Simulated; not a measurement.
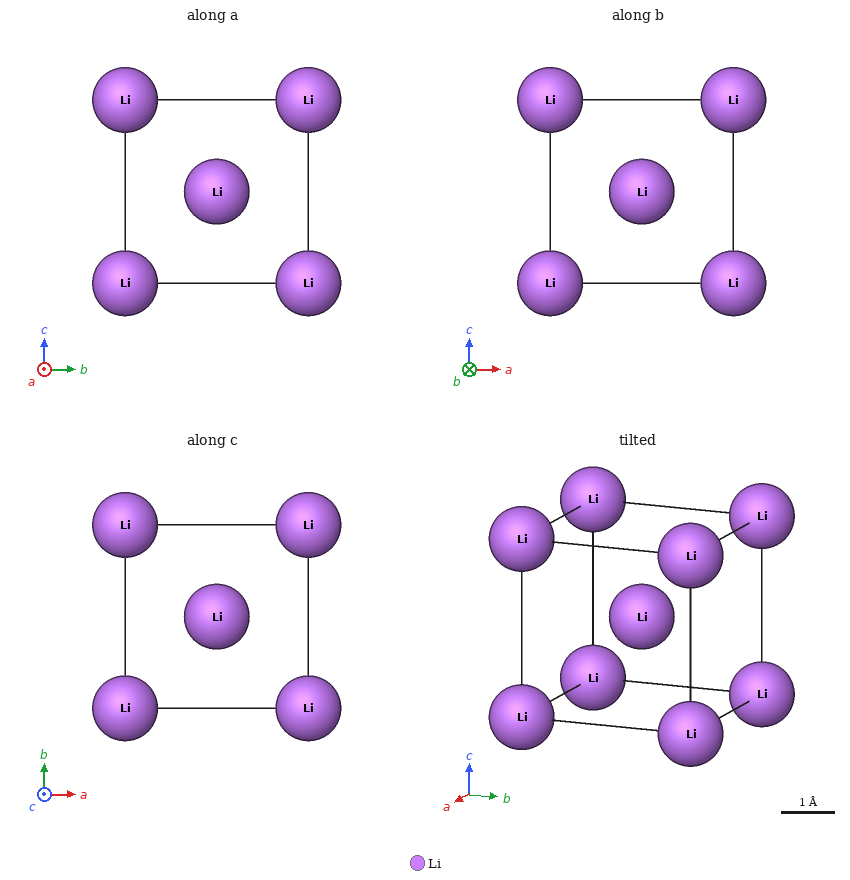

Drawn in the spheres-only manner and seen along the a axis, along the b axis, along the c axis and slightly off an axis. The wireframe shows the conventional unit cell.

Lattice parameters: a = 3.466 Å, b = 3.466 Å, c = 3.466 Å, α = 90.00°, β = 90.00°, γ = 90.00°. Put a along x and b in the xy plane.

Question: From the views, write a POSCAR file.

Answer:
```
Li
1.0
     3.466    0.000    0.000
     0.000    3.466    0.000
     0.000    0.000    3.466
Li
2
Direct
  0.0000 0.0000 0.0000
  0.5000 0.5000 0.5000
```

It goes back to the standard structure of this element. The cell was then set to another volume. It was the input of a calculation with the program.

Cost: the HSE06 single point behind this took 2.1 s of wall time on 4 threads (processor not recorded). The program was a development build.
